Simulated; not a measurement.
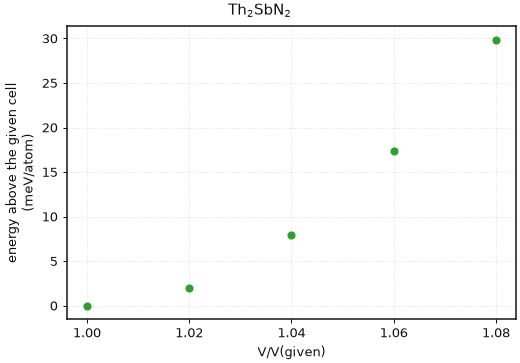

The plot gives the computed energy above the given cell against V/V(given) for Th₂SbN₂, space group I4/mmm (No. 139) (cell built by us, not taken from a database).

Starting cell:
```yaml
crystal:
  lattice:
    - [-1.98795, 1.98795, 6.68202]
    - [1.98795, -1.98795, 6.68202]
    - [1.98795, 1.98795, -6.68202]
  atoms:
    - { symbol: Th, position: [0.33694, 0.33694, 0.00000] }
    - { symbol: Th, position: [0.66306, 0.66306, 0.00000] }
    - { symbol: N, position: [0.75000, 0.25000, 0.50000] }
    - { symbol: N, position: [0.25000, 0.75000, 0.50000] }
    - { symbol: Sb, position: [0.00000, 0.00000, 0.00000] }
```

Computed with an electronic-structure code: plane-wave density functional theory, PAW datasets, Gaussian smearing 0.05 eV: equation of state, the given zero-pressure cell scaled in volume with shape and atoms relaxed (as far as symmetry leaves them free). Level: PBEsol with D3(BJ), no spin polarisation. The state reached is without moments.

```csv
setting,value
exact exchange fraction,0
fraction rule,fixed
exchange screening,0 1/Å
wave cutoff,420 eV
k mesh,8×8×8
```

V(given) is 21.13 Å³/atom.

From this curve and the settings, what does the calculation give for the pressure at the same points?

The pressure falls from −0.04 GPa at V/V(given) 1.00 to −5.31 GPa at 1.08.

| V/V(given) | pressure (GPa) |
| --- | --- |
| 1.00 | −0.04 |
| 1.02 | −1.55 |
| 1.04 | −2.93 |
| 1.06 | −4.18 |
| 1.08 | −5.31 |

Caveats: no spin-orbit coupling, which matters for these elements; the volumes run don't bracket the minimum of the energy, so any equilibrium value is extrapolated.

Run times: 5 of the runs behind this (inputs of 5 atoms) took 18 to 19 s of wall time each (median 18 s), on 8 threads of Arm Neoverse N1. Launch command: `dft run input.yaml --threads 8 --pin off --max-ram 12288MiB --backend cpu --events-out ev --progress --plain --runs-dir out`. The hosts were shared, and the program was a development build.
